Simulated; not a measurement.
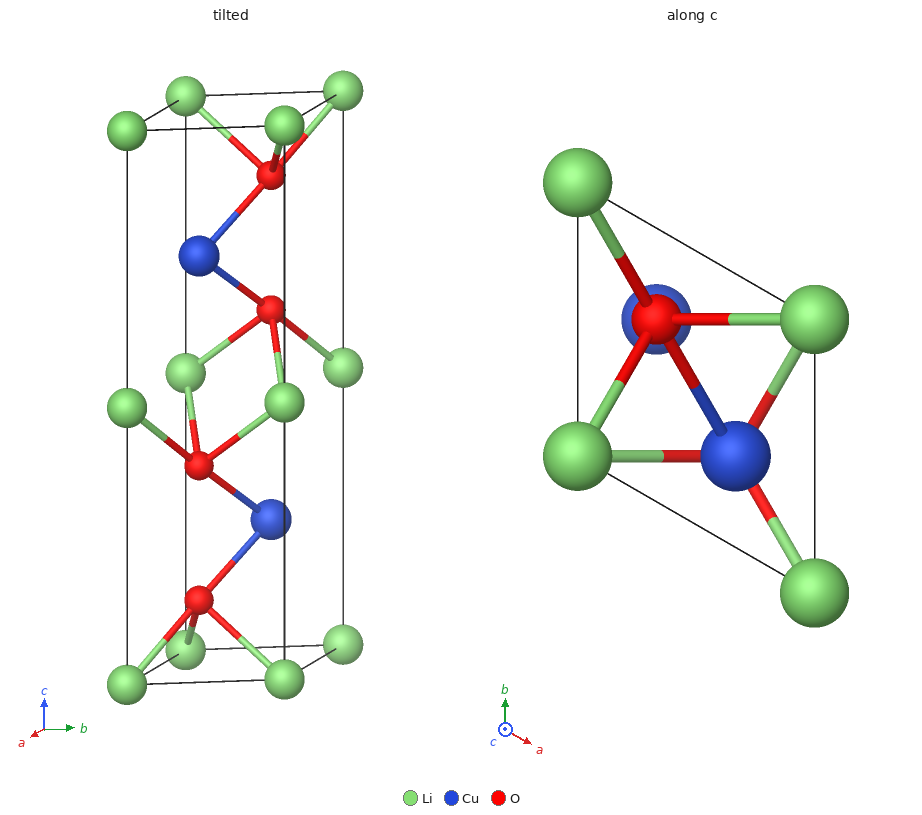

The crystal in a ball-and-stick representation, seen slightly off an axis and along the c axis. Lines trace the edges of the conventional unit cell. Cell: a = 2.88 Å, b = 2.88 Å, c = 10.31 Å, α = 90.00°, β = 90.00°, γ = 120.00°.

The structure is a generated cell, made by putting these elements into a known structure type (the compound may or may not exist in this form); no relaxation was done. It was run through an electronic-structure code as a DFT input.

**In words:**

The structure is one of LiCuO$_{2}$. The atoms follow space group P6_3/mmc (No. 194); the Bravais lattice is primitive hexagonal. The cell has 8 atoms, namely 2 Li, 2 Cu, 4 O. Each Li has six O in a distorted octahedral arrangement at about 2.1 Å. Cu is linked to six O in a distorted trigonal prismatic arrangement at about 2.1 Å. Each O has three Li and three Cu in an octahedral arrangement (about 2.1 Å to Li, 2.1 Å to Cu). Some metal-metal contacts may not be counted. With all bonds counted the structure is a three-dimensional framework. Leaving out the bonds to Li, what remains is CuO2 layers parallel to (001).

Electronic-structure method: unnamed code, DFT, PAW plane waves, PBE+U. Parameters: plane waves up to 420 eV, k-points about 0.31 Å⁻¹ apart, Fermi-Dirac smearing of 0.1 eV, U_eff = 2.36 eV on Cu d, collinear spins.

**Which atoms carry magnetic moments in this run, and how do they order?**

The state reached is antiferromagnetic. Sizes: Cu 0.7 μB and O 0.6 μB; net moment 0.0 μB in the run's cell of 16 atoms.

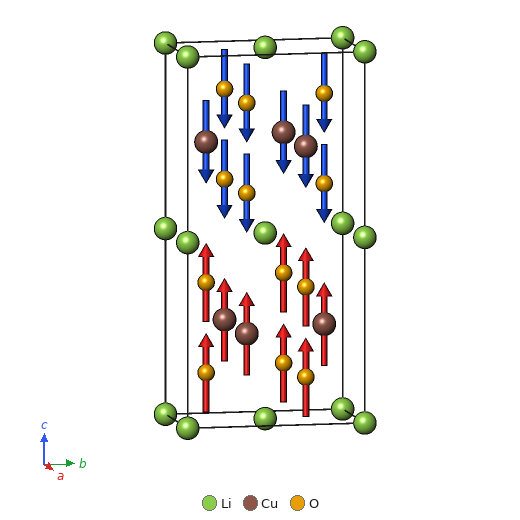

Site moments above 0.25 μB as arrows, small induced ones on non-metal atoms left out (red along the largest or up, blue against, purple across). The run's cell of 16 atoms is drawn in a reduced setting, so axes and origin can differ from the first picture.

**What does the calculation say: metal or gapped?**

No gap: in this calculation bands cross the Fermi level.

**What does a Bader analysis give?**

Li +0.89 e; Cu +1.12 e; O -1.01 e.

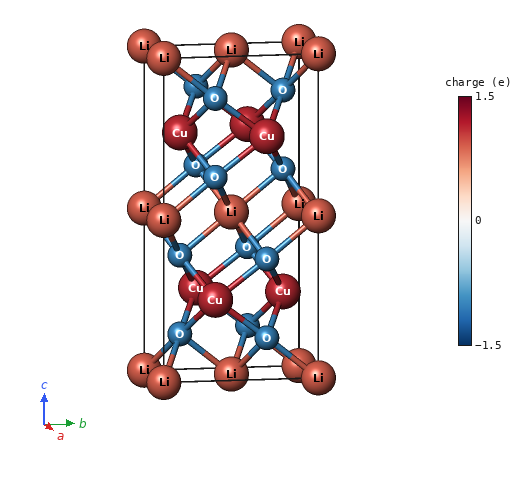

The atoms coloured by those charges. The run's cell of 16 atoms is drawn in a reduced setting, so axes and origin can differ from the first picture.

**Is the structure relaxed at this level of theory?**

No. The largest force is 0.01 eV/Å. The pressure is -2.1 GPa, so the cell would contract. The stress isn't hydrostatic: its largest component is 5.1 GPa in size.

Run time: the run behind this (16 atoms in its input) took 82 s of wall time on 2 threads (processor not recorded). The program was a development build.
